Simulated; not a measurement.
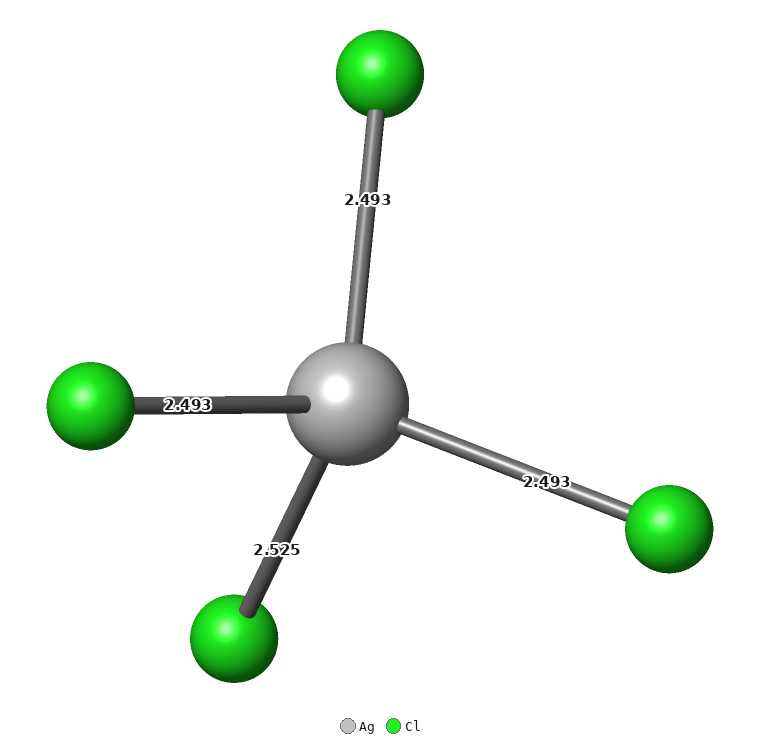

The surroundings of site Ag1 (at 0.333, 0.667, 0.993) in AgCl (P6_3mc), with bond lengths in Å.

Origin of the cell: the geometry relaxed with DFT, LDA, plane waves, PAW; the starting structure was generated, so it need not be a known form of this composition.

```
Ag Cl
1.0
     4.13069    0.00000    0.00000
    -2.06534    3.57728    0.00000
     0.00000    0.00000    6.50302
Ag Cl
2 2
Direct
  0.33333 0.66667 0.99332
  0.66667 0.33333 0.49332
  0.33333 0.66667 0.38168
  0.66667 0.33333 0.88168
```

Bond valence s = exp((R0 − d)/b), R0 fitted to published crystal structures with b = 0.37 Å; R0 in Å: Ag+–Cl 2.090.

Question: Calculate the bond-valence sum of Ag1 from the bonds drawn.

Answer: 3 × 0.336 + 1 × 0.309 = 1.32 v.u., against a formal valence of 1: overbonded (bonds short for this ion) by 0.32.

Question: And over the whole structure?

Answer:
| site | x, y, z | formal valence | bond-valence sum | difference |
| --- | --- | --- | --- | --- |
| Ag1 | 0.333, 0.667, 0.993 | +1 | 1.33 | 0.33 |
| Cl1 | 0.333, 0.667, 0.382 | −1 | 1.33 | 0.33 |

These sums include all anions within 5 Å. The global instability index (root mean square of the differences over all atoms) is 0.33 v.u.: above 0.2, which by the usual rule of thumb marks a strained structure, or a parameter that doesn't suit the bond. Cells relaxed with LDA tend to have short bonds, which raises the sums.

The LDA relaxation behind this (4 atoms in its input) took 26 s of wall time on 2 threads (processor not recorded). The program was a development build.
